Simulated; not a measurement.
Geometry relaxation of YbIn5Rh (part 1 of 2)

YbIn5Rh (P4/mmm, 7 atoms in the cell), computed with DFT PBE, scalar-relativistic, plane waves, PAW, no spin polarisation.

The structure was built on a prototype by a generator; it need not be a known phase. Figures and captions count atoms from 1; the log counts them from 0 in places.

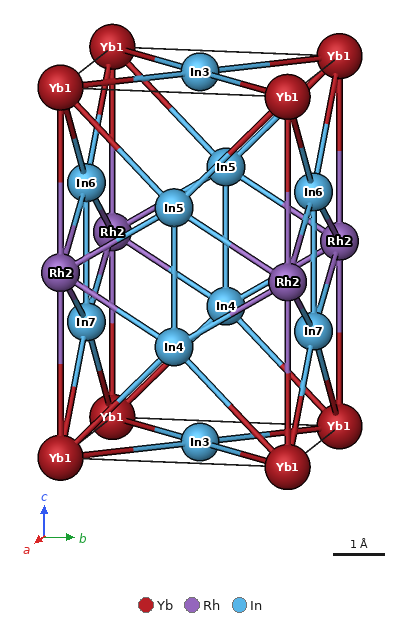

**Figure 1.** The starting structure (ball-and-stick view of the cell of the calculation, seen slightly off an axis; atoms are numbered from 1 in the order of the input). An atom can appear more than once, as a periodic image.

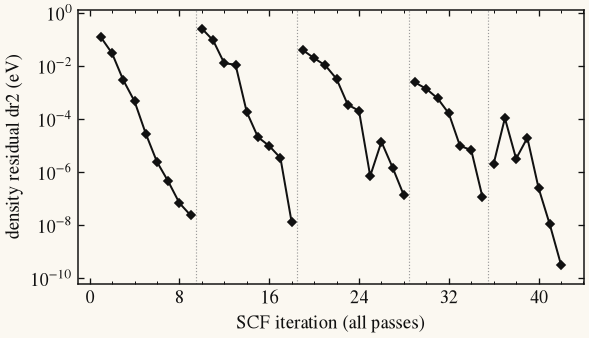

**Figure 2.** Convergence of the self-consistent field: density residual dr2 against the SCF iteration. The dotted lines part the SCF passes of the relaxation: geometry steps, rejected trials and re-solves on a re-selected basis. The 5 passes take 7 to 10 iterations each, 42 in all.

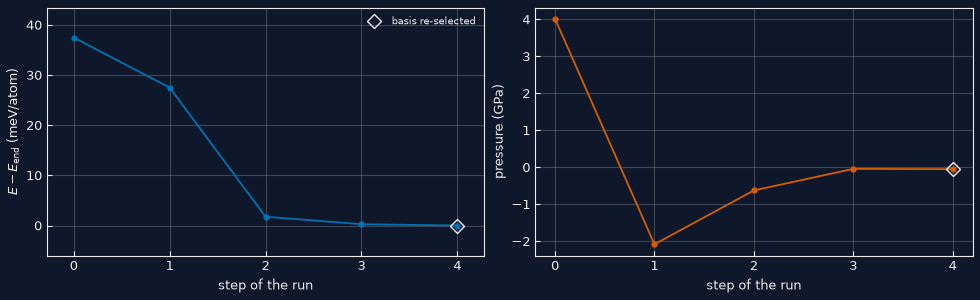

**Figure 3.** Progress of the relaxation, step by step (the first geometry is step 0 here and step 1 in the log).

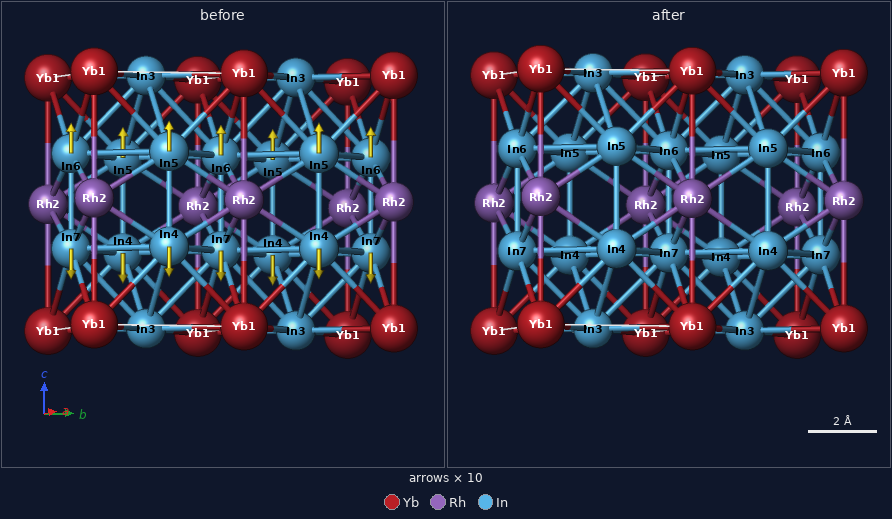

**Figure 4.** Before (left) and after (right) the relaxation, at one scale (ball-and-stick view of the cell of the calculation, repeated 1 × 2 × 1, seen at an oblique angle). The yellow arrows give the displacements (without the part carried along by the change of the cell), magnified 10 times. The largest moves relative to the cell, 0.092 Å, are those of In4, In5, In6 and In7. Yb and Rh stay in place. The drawn cell changes as follows: a = b 4.615 → 4.668 Å (+1.2 %), c 7.453 → 7.530 Å (+1.0 %); the volume changes by +3.4 %. Among the contacts that change: In4–In5 2.802 → 3.015 Å, Rh2–In4 2.699 → 2.779 Å, Yb1–Rh2 3.727 → 3.765 Å, In4–In7 3.263 → 3.301 Å. The space group stays P4/mmm (No. 123). After 3 geometry steps the energy has fallen by 37.2 meV per atom. Largest force component: 1.2 eV/Å at the start, 0.0037 eV/Å at the end. Pressure: 4.02 GPa at the start and −0.05 GPa at the end. A last SCF at the same geometry on a re-selected plane-wave basis shifts the energy by −0.3 meV per atom. (Atoms are counted from 1 in the order of the input.)

These pictures come from the run below.

**Input**
```yaml
crystal:
  lattice:
    - [4.61460407, 0.0, 0.0]
    - [0.0, 4.61460407, 0.0]
    - [0.0, 0.0, 7.45334791]
  atoms:
    - { symbol: Yb, position: [0.0, 0.0, 0.0] }
    - { symbol: Rh, position: [0.0, 0.0, 0.5] }
    - { symbol: In, position: [0.5, 0.5, 0.0] }
    - { symbol: In, position: [0.0, 0.5, 0.312] }
    - { symbol: In, position: [0.0, 0.5, 0.688] }
    - { symbol: In, position: [0.5, 0.0, 0.688] }
    - { symbol: In, position: [0.5, 0.0, 0.312] }
basis:
  ecutwfc: 420
kpoints:
  mp_grid: { grid: [4, 4, 4] }
hamiltonian:
  xc: pbe
scf:
  occupations: { method: gaussian, width: 0.1 }
output:
  forces: true
  stress: true
  eigenvalues: true
relax:
  adjacent_minimum: "off"
  f_tol: 0.05
  max_steps: 80
  cell: { stress_tol: 0.5 }
```

Command:
```bash
dft run input.yaml --threads 8 --pin off --max-ram 14336MiB --backend cpu --events-out ev --progress --plain --runs-dir out
```

**The program's output**
```
Engine: dft, x86_64-unknown-linux-gnu
Pseudopotentials: kind: paw
Pseudopotential: Yb, paw, valence charge 24, recommended cutoff 420 eV (normal), Yb.paw
Pseudopotential: Rh, paw, valence charge 17, recommended cutoff 420 eV (normal), Rh.paw
Pseudopotential: In, paw, valence charge 13, recommended cutoff 420 eV (normal), In.paw
Functional definition: PBE
  parameter kappa = 0.804
  parameter beta = 0.06672455060314922
  exchange = pbe_x(kappa = kappa, mu = beta*pi^2/3)
  correlation = pbe_c(beta = beta)
Crystal: 7 atoms, lattice volume = 158.716 Å³
Basis set: ecut = 420 eV, 3113 PW (Γ), exchange–correlation on 64×64×100 points (8 copies of the dense FFT grid, shifted against one another)
Bands: 64, of which v1, the nominal top of the filled ones, is band 53 counted from 1 (52 counted from 0)
Symmetry: 16 space group operations
Space group: P4/mmm (ITA 123), of the structure as read, at distance tolerance 5.4e-5 Å
k-points: 18 of 64
Non-local potential: Yb, projectors of the file, l = 0: 3, l = 1: 2, l = 2: 2, l = 3: 3
Non-local potential: Rh, projectors of the file, l = 0: 3, l = 1: 2, l = 2: 2, l = 3: 1
Non-local potential: In, projectors of the file, l = 0: 2, l = 1: 2, l = 2: 2, l = 3: 2
PAW form: soft (Blöchl's): semilocal exchange-correlation on the pseudo side does not see the compensation charge
PAW one-centre angular grid: Yb, 590 points (default); XC on 64 Gauss nodes
PAW one-centre angular grid: Rh, 590 points (default); XC on 64 Gauss nodes
PAW one-centre angular grid: In, 590 points (default); XC on 64 Gauss nodes
Initial density: superposition of atomic densities (neutral atoms: chi_scale 0, normalization atom), corrected by the library's trained network
Initial wavefunctions: pseudopotential atomic-orbital guess
Functional: x = pbe(κ = 0.804, μ = 0.2195149727645171), c = pbe(β = 0.06672455060314922)
SCF iter   1: F=—  HF=-48189.490077 eV  |F-HF|=—  |Δ(HF+E_count)|=         —  Δρ=6.64e-3  dr2=1.20e-1  ethr=1.77e-3  ⟨swp⟩=6.9  Hψ=4542  notcnv=0  defer=5
preconditioner: auto → Kerker (q_TF=auto, 2.551 Å⁻¹)  [metal: Δε(μ)=0.039 eV  Ē_g=13.221 eV  σ=0.100 eV  W_gap=0.21  n_scr=38 (ndim 8)  ℏωp=28.9 eV  f_vac=0.009  D(μ)=2.45/eV (n_scr^D=14)]
SCF iter   2: F=—  HF=-48189.482019 eV  |F-HF|=—  |Δ(HF+E_count)|=   8.06e-3  Δρ=2.67e-3  dr2=2.97e-2  ethr=1.13e-4  ⟨swp⟩=1.9  Hψ=1678  notcnv=0  defer=9
SCF iter   3: F=—  HF=-48189.479038 eV  |F-HF|=—  |Δ(HF+E_count)|=   2.98e-3  Δρ=5.97e-4  dr2=2.89e-3  ethr=2.80e-5  ⟨swp⟩=1.4  Hψ=1210  notcnv=0  defer=9
SCF iter   4: F=—  HF=-48189.478839 eV  |F-HF|=—  |Δ(HF+E_count)|=   1.99e-4  Δρ=3.45e-4  dr2=4.65e-4  ethr=2.73e-6  ⟨swp⟩=2.1  Hψ=1622  notcnv=0  defer=9
SCF iter   5: F=—  HF=-48189.478761 eV  |F-HF|=—  |Δ(HF+E_count)|=   7.77e-5  Δρ=9.75e-5  dr2=2.82e-5  ethr=4.39e-7  ⟨swp⟩=2.2  Hψ=1696  notcnv=0  defer=9
SCF iter   6: F=—  HF=-48189.478744 eV  |F-HF|=—  |Δ(HF+E_count)|=   1.73e-5  Δρ=3.12e-5  dr2=2.42e-6  ethr=2.66e-8  ⟨swp⟩=2.1  Hψ=2036  notcnv=0  defer=9
SCF iter   7: F=—  HF=-48189.478744 eV  |F-HF|=—  |Δ(HF+E_count)|=   6.45e-7  Δρ=1.69e-5  dr2=4.46e-7  ethr=2.29e-9  ⟨swp⟩=2.5  Hψ=2089  notcnv=0  defer=9
SCF iter   8: F=—  HF=-48189.478743 eV  |F-HF|=—  |Δ(HF+E_count)|=   5.17e-8  Δρ=5.39e-6  dr2=6.80e-8  ethr=9.43e-11  ⟨swp⟩=10.9  Hψ=6345  notcnv=0
SCF iter   9: F=-48189.478743 eV  HF=-48189.478743 eV  |F-HF|=2.39e-8  |Δ(HF+E_count)|=   7.13e-9  Δρ=2.69e-6  dr2=2.34e-8  ethr=6.42e-11  ⟨swp⟩=5.1  Hψ=4265  notcnv=0
SCF 1 converged in 9 iterations: F = -48189.478743 eV  dr2 = 2.34e-8
  greatest PAW one-centre occupation: 1.000 electrons in one spin orbital (limit 2), on the Rh atom at site 1 (counted from 0), in its partial waves of l = 0
relax step   1: F+E_penalty+E_count = -48189.47874347 eV  Δ(F+E_penalty+E_count) = +0.000e0 eV  max|allowed force component| = 1.205e0 eV/Å  Δτ_max = 0.0000 Å  P = +4.016 GPa  Ω = 158.716 Å³  (9 SCF iters, dr2 threshold 1.00e-7 eV, accepted)
Crystal: 7 atoms, lattice volume = 168.421 Å³
Basis set: ecut = 420 eV, 3281 PW (Γ), exchange–correlation on 64×64×100 points (8 copies of the dense FFT grid, shifted against one another)
Initial density: handed on by an earlier stage of this run
Initial wavefunctions: those handed on with the density
iter 1 solved again at ethr=2.40e-4 eV; its pass at ethr=3.10e-3 eV (dr2=2.54e-1 eV) is discarded
SCF iter   1: F=—  HF=-48189.585447 eV  |F-HF|=—  |Δ(HF+E_count)|=         —  Δρ=1.16e-2  dr2=2.54e-1  ethr=2.40e-4  ⟨swp⟩=2.1  Hψ=7127  notcnv=0
preconditioner: auto → LDOS  [metal: Δε(μ)=0.059 eV  Ē_g=12.961 eV  σ=0.100 eV  W_gap=0.31  n_scr=46 (ndim 8)  ℏωp=28.0 eV  f_vac=0.023  D(μ)=4.10/eV (n_scr^D=28)  β→1.0]
SCF iter   2: F=—  HF=-48189.576192 eV  |F-HF|=—  |Δ(HF+E_count)|=   9.26e-3  Δρ=6.92e-3  dr2=9.19e-2  ethr=2.40e-4  ⟨swp⟩=2.7  Hψ=2210  notcnv=0
SCF iter   3: F=—  HF=-48189.551223 eV  |F-HF|=—  |Δ(HF+E_count)|=   2.50e-2  Δρ=2.40e-3  dr2=1.25e-2  ethr=8.67e-5  ⟨swp⟩=2.6  Hψ=2239  notcnv=0  defer=3
SCF iter   4: F=—  HF=-48189.549616 eV  |F-HF|=—  |Δ(HF+E_count)|=   1.61e-3  Δρ=2.51e-3  dr2=1.11e-2  ethr=1.18e-5  ⟨swp⟩=2.3  Hψ=2249  notcnv=0  defer=4
SCF iter   5: F=—  HF=-48189.548633 eV  |F-HF|=—  |Δ(HF+E_count)|=   9.83e-4  Δρ=2.96e-4  dr2=1.82e-4  ethr=1.05e-5  ⟨swp⟩=2.0  Hψ=1572  notcnv=0  defer=4
SCF iter   6: F=—  HF=-48189.548562 eV  |F-HF|=—  |Δ(HF+E_count)|=   7.07e-5  Δρ=1.24e-4  dr2=2.06e-5  ethr=1.71e-7  ⟨swp⟩=2.3  Hψ=2000  notcnv=0  defer=4
SCF iter   7: F=—  HF=-48189.548570 eV  |F-HF|=—  |Δ(HF+E_count)|=   7.80e-6  Δρ=7.39e-5  dr2=9.65e-6  ethr=1.95e-8  ⟨swp⟩=2.2  Hψ=1925  notcnv=0  defer=4
SCF iter   8: F=—  HF=-48189.548571 eV  |F-HF|=—  |Δ(HF+E_count)|=   3.72e-7  Δρ=4.36e-5  dr2=3.41e-6  ethr=9.10e-9  ⟨swp⟩=1.4  Hψ=1185  notcnv=0  defer=4
SCF iter   9: F=-48189.548570 eV  HF=-48189.548570 eV  |F-HF|=9.17e-9  |Δ(HF+E_count)|=   1.66e-7  Δρ=3.33e-6  dr2=1.29e-8  ethr=6.60e-10  ⟨swp⟩=10.6  Hψ=7202  notcnv=0
SCF 2 converged in 9 iterations: F = -48189.548570 eV  dr2 = 1.29e-8
relax step   2: F+E_penalty+E_count = -48189.54857039 eV  Δ(F+E_penalty+E_count) = -6.983e-2 eV  max|allowed force component| = 7.744e-1 eV/Å  Δτ_max = 0.1832 Å  P = -2.083 GPa  Ω = 168.421 Å³  energy of the carried Pulay correction = -3.584e-3 eV  (9 SCF iters, dr2 threshold 7.00e-7 eV, accepted)
Crystal: 7 atoms, lattice volume = 165.090 Å³
Basis set: ecut = 420 eV, 3217 PW (Γ), exchange–correlation on 64×64×100 points (8 copies of the dense FFT grid, shifted against one another)
iter 1 solved again at ethr=3.43e-5 eV; its pass at ethr=3.10e-3 eV (dr2=3.63e-2 eV) is discarded
SCF iter   1: F=—  HF=-48189.734589 eV  |F-HF|=—  |Δ(HF+E_count)|=         —  Δρ=4.53e-3  dr2=3.90e-2  ethr=3.43e-5  ⟨swp⟩=2.2  Hψ=6627  notcnv=0
preconditioner: auto → LDOS  [metal: Δε(μ)=0.084 eV  Ē_g=13.032 eV  σ=0.100 eV  W_gap=0.44  n_scr=46 (ndim 8)  ℏωp=28.3 eV  f_vac=0.014  D(μ)=3.10/eV (n_scr^D=16)  β→1.0]
SCF iter   2: F=—  HF=-48189.734266 eV  |F-HF|=—  |Δ(HF+E_count)|=   3.23e-4  Δρ=3.03e-3  dr2=1.95e-2  ethr=3.43e-5  ⟨swp⟩=2.1  Hψ=2149  notcnv=0
SCF iter   3: F=—  HF=-48189.730158 eV  |F-HF|=—  |Δ(HF+E_count)|=   4.11e-3  Δρ=2.66e-3  dr2=1.04e-2  ethr=1.84e-5  ⟨swp⟩=2.1  Hψ=2002  notcnv=0
SCF iter   4: F=—  HF=-48189.729014 eV  |F-HF|=—  |Δ(HF+E_count)|=   1.14e-3  Δρ=1.34e-3  dr2=3.24e-3  ethr=9.81e-6  ⟨swp⟩=2.0  Hψ=1548  notcnv=0
SCF iter   5: F=—  HF=-48189.728798 eV  |F-HF|=—  |Δ(HF+E_count)|=   2.17e-4  Δρ=4.33e-4  dr2=3.45e-4  ethr=3.06e-6  ⟨swp⟩=1.3  Hψ=1196  notcnv=0
SCF iter   6: F=—  HF=-48189.728704 eV  |F-HF|=—  |Δ(HF+E_count)|=   9.42e-5  Δρ=3.43e-4  dr2=2.03e-4  ethr=3.25e-7  ⟨swp⟩=2.0  Hψ=2074  notcnv=0
SCF iter   7: F=—  HF=-48189.728686 eV  |F-HF|=—  |Δ(HF+E_count)|=   1.78e-5  Δρ=3.22e-5  dr2=7.09e-7  ethr=6.60e-10  ⟨swp⟩=8.6  Hψ=7516  notcnv=0
SCF iter   8: F=—  HF=-48189.728687 eV  |F-HF|=—  |Δ(HF+E_count)|=   8.77e-7  Δρ=9.16e-5  dr2=1.38e-5  ethr=6.60e-10  ⟨swp⟩=7.6  Hψ=5870  notcnv=0  recentre
SCF iter   9: F=—  HF=-48189.728686 eV  |F-HF|=—  |Δ(HF+E_count)|=   9.20e-7  Δρ=3.04e-5  dr2=1.46e-6  ethr=6.68e-10  ⟨swp⟩=3.0  Hψ=2214  notcnv=0
SCF iter  10: F=-48189.728685 eV  HF=-48189.728686 eV  |F-HF|=1.29e-7  |Δ(HF+E_count)|=   5.13e-8  Δρ=9.19e-6  dr2=1.32e-7  ethr=6.60e-10  ⟨swp⟩=5.7  Hψ=4825  notcnv=0
SCF 3 converged in 10 iterations: F = -48189.728685 eV  dr2 = 1.32e-7
relax step   3: F+E_penalty+E_count = -48189.72868548 eV  Δ(F+E_penalty+E_count) = -1.801e-1 eV  max|allowed force component| = 1.959e-1 eV/Å  Δτ_max = 0.0730 Å  P = -0.626 GPa  Ω = 165.090 Å³  energy of the carried Pulay correction = -2.378e-3 eV  (10 SCF iters, dr2 threshold 7.00e-7 eV, accepted)
Crystal: 7 atoms, lattice volume = 164.074 Å³
Basis set: ecut = 420 eV, 3209 PW (Γ), exchange–correlation on 64×64×100 points (8 copies of the dense FFT grid, shifted against one another)
iter 1 solved again at ethr=2.14e-6 eV; its pass at ethr=3.10e-3 eV (dr2=2.27e-3 eV) is discarded
```

Cost: the PBE cell relaxation behind this (7 atoms in its input) took 5.5 s of wall time on 8 threads of AMD EPYC 9R45 (Zen 5), with a peak memory of 0.95 GiB. The host was shared, and the program was a development build.
